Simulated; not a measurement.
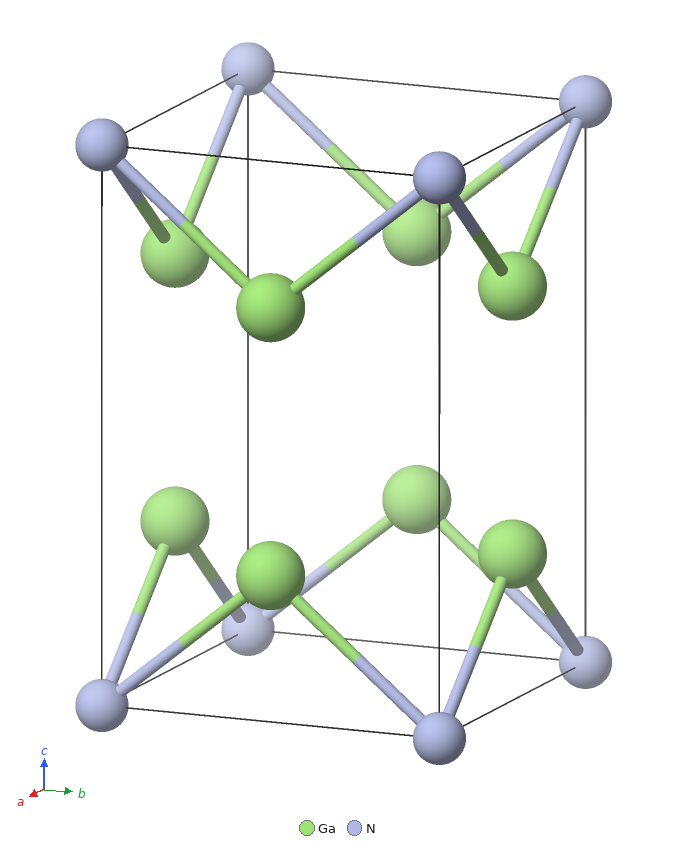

Crystal structure, ball-and-stick style, seen slightly off an axis. One conventional unit cell is framed, with atoms on its boundary repeated. Cell: a = 3.78 Å, b = 3.78 Å, c = 5.92 Å, α = 90.00°, β = 90.00°, γ = 90.00°.

The structure comes from a structure type filled with these elements by a generator (whether the compound takes this form wasn't checked). Earlier steps of the study may have refined or changed the cell and positions. It went into a calculation with the program.

What is this?

Answer. The stoichiometry is Ga₄N. The structure has P4/mmm (No. 123) symmetry and a primitive tetragonal lattice. Atoms per cell: 5 (4 Ga, 1 N). The neighbours of Ga are two N in a bent arrangement at about 2.4 Å. The coordination shell of N holds eight Ga in a distorted cubic arrangement at about 2.4 Å. Some metal-metal contacts may not be counted. The contacts within bonding distance build Ga4N layers parallel to (001).

Setup: DFT PBE, scalar-relativistic, plane waves, PAW; 420 eV cutoff, a 10×10×6 grid in reciprocal space, Gaussian smearing of 0.1 eV, no spin polarisation.

What is the band gap, if any?

Answer. No gap: in this calculation bands cross the Fermi level.

Predict the Bader charges.

Answer. Ga +0.31 e; N -1.25 e.

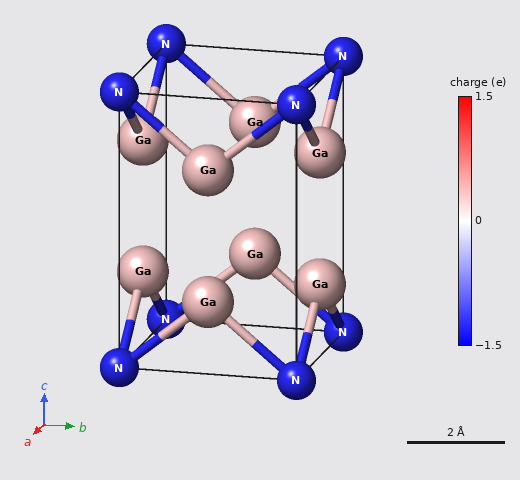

The atoms coloured by those charges. The run's cell of 5 atoms is drawn.

Does this geometry sit at a stationary point of the energy?

Answer. Yes. All forces vanish to within 0.01 eV/Å. The pressure is 0.0 GPa, close to zero.

The PBE single point behind this (5 atoms in its input) needed 69 s (wall time) on one thread of Arm Neoverse V1, with a peak memory of 0.54 GiB. Command: `dft run input.yaml --threads 1 --pin off --max-ram 2048MiB --backend cpu --events-out ev --progress --plain --runs-dir out`. The host was shared, and the program was a development build.
